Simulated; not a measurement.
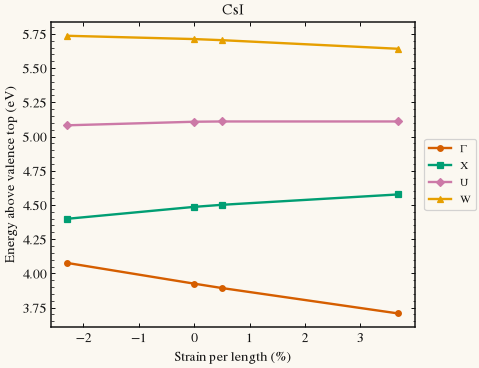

Lowest conduction level at each named k point, counted from the valence-band top at Γ. The names follow the standardised cell of this lattice; in reduced coordinates of the cell that was run, X is (0.5, 0, 0.5), U is (0.625, 0.25, 0.625) and W is (0.5, 0.25, 0.75).

System: rocksalt CsI, space group Fm-3m, 2 atoms in the primitive cell, relaxed with r2SCAN; unstrained, cubic a = 7.786 Å. All lengths are scaled by the strain listed; symmetry fixes the atoms. Points keep the names and reduced coordinates of the unstrained primitive cell. Level of theory: PBE, built-in PAW set, no spin polarisation, no spin-orbit coupling, 6×6×6 k mesh, 420 eV cutoff, Fermi-Dirac smearing of 0.02 eV.

Question: How does each level move from −2.29 % to +3.69 %?

Answer: Γ falls by 0.37 eV, X rises by 0.18 eV, U rises by 0.03 eV and W falls by 0.10 eV.

Question: How fast do the levels move with strain?

Answer: Straight lines through the points have slopes of −61 at Γ, +29 at X, +4 at U and −16 at W (meV for each 1 % of strain).

Question: Which of these conduction levels is lowest, and does that change?

Answer: The lowest is the one at Γ, over the whole range, so among these points the gap stays direct.

The values:
| strain | Γ (eV) | X (eV) | U (eV) | W (eV) |
| --- | --- | --- | --- | --- |
| −2.29 % | 4.08 | 4.40 | 5.08 | 5.74 |
| 0 % | 3.92 | 4.49 | 5.11 | 5.71 |
| +0.5 % | 3.89 | 4.50 | 5.11 | 5.70 |
| +3.69 % | 3.71 | 4.58 | 5.11 | 5.64 |

Spin-orbit coupling is left out, which matters for Cs and I. LDA, GGA and most meta-GGA functionals understate gaps. The usual form of CsI is CsCl-type.

Timing: 4 timed runs behind this (PBE single point; inputs of 2 atoms) needed 0.74 to 1.1 s of wall time each, on 4 threads of Arm Neoverse V2 (where recorded). Launch command of the longest: `dft run input.yaml --threads 4 --pin off --max-ram 3686MiB --backend cpu --events-out ev --progress --plain --runs-dir out`. Some hosts were shared, so the times are rough. The program was a development build.
